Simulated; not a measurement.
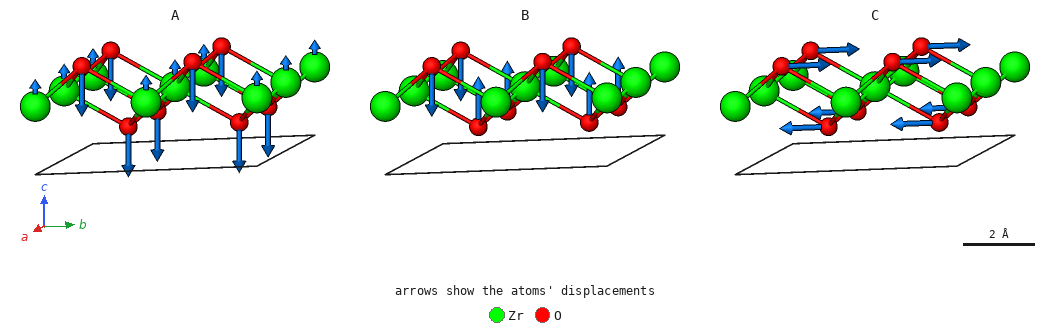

Modes of a free-standing layer of ZrO₂ (a generated structure), space group P-3m1 (No. 164), at the zone centre (one member of each degenerate set). The blue arrows give the relative displacements of the atoms. A ball-and-stick model of the 2 × 2 repeat of the cell, outlined in the plane, without the vacuum, seen slightly off an axis.

These are results of DFT PBE, scalar-relativistic, plane waves, PAW, not measurements.

Frequencies are those without the non-analytic (LO–TO) term.

**Which are infrared-active and which Raman-active?**

A is A₂u, infrared-active by symmetry (544 cm⁻¹). B is A₁g, Raman-active by symmetry (526 cm⁻¹). C is E_g, Raman-active by symmetry (483 cm⁻¹). The crystal has a centre of inversion, so no mode is both.

Run time: the PBE phonon run behind this took 10 min (wall time) on one thread of Arm Neoverse V1, with a peak memory of 1.1 GiB. The host was shared with other jobs. The program was a development build.
